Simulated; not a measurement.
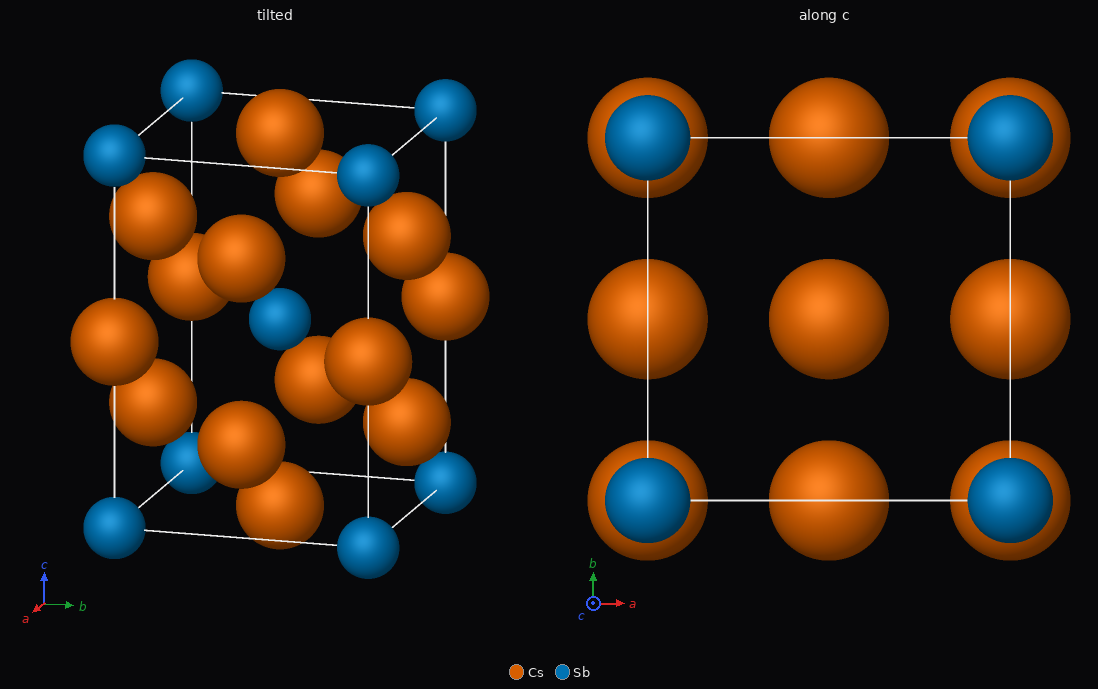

An orthographic spheres-only view of the structure, slightly off an axis and along the c axis. The frame is the conventional unit cell; atoms at its boundary are shown with their periodic copies.

Cs$_{3}$Sb, space group I4/mmm (No. 139), a = 6.516 Å, b = 6.516 Å, c = 9.465 Å, α = 90.00°, β = 90.00°, γ = 90.00°. The initial geometry was a structure type filled with these elements by a generator (whether the compound takes this form wasn't checked). The cell was then strained or its atoms displaced on purpose. A calculation with the program used it as input.

This one geometry was computed with an electronic-structure code (DFT, plane waves, PAW) at three levels of theory: HSE06, PBE and r2SCAN. It was relaxed with r2SCAN and then strained.

How does the band gap change with the level of theory?

Answer. PBE: a gap of 0.64 eV, indirect; r2SCAN: a gap of 1.15 eV, indirect; HSE06: a gap of 1.19 eV, indirect.

Collect the results in a table.

Answer.
| level | cutoff (eV) | k-mesh of the run's cell | gap (eV) | pressure (GPa) |
| --- | --- | --- | --- | --- |
| HSE06 | 420 | 4×4×4 | 1.19 | -0.1 |
| PBE | 420 | 6×6×6 | 0.64 | 0.1 |
| r2SCAN | 500 | 6×6×6 | 1.15 | -0.3 |

Gaps are taken on the k-mesh or band path of each run.

Wall time of the runs with 4 atoms in the input: PBE single point, 3.7 s; r2SCAN single point, 7.1 s; HSE06 single point, 2 min. They ran on 4 threads (processor not recorded). Launch command: `dft run input.yaml --threads 4 --pin off --max-ram 3686MiB --backend cpu --events-out ev --progress --plain --runs-dir out`. Each time covers all that its run computed. The program was a development build.
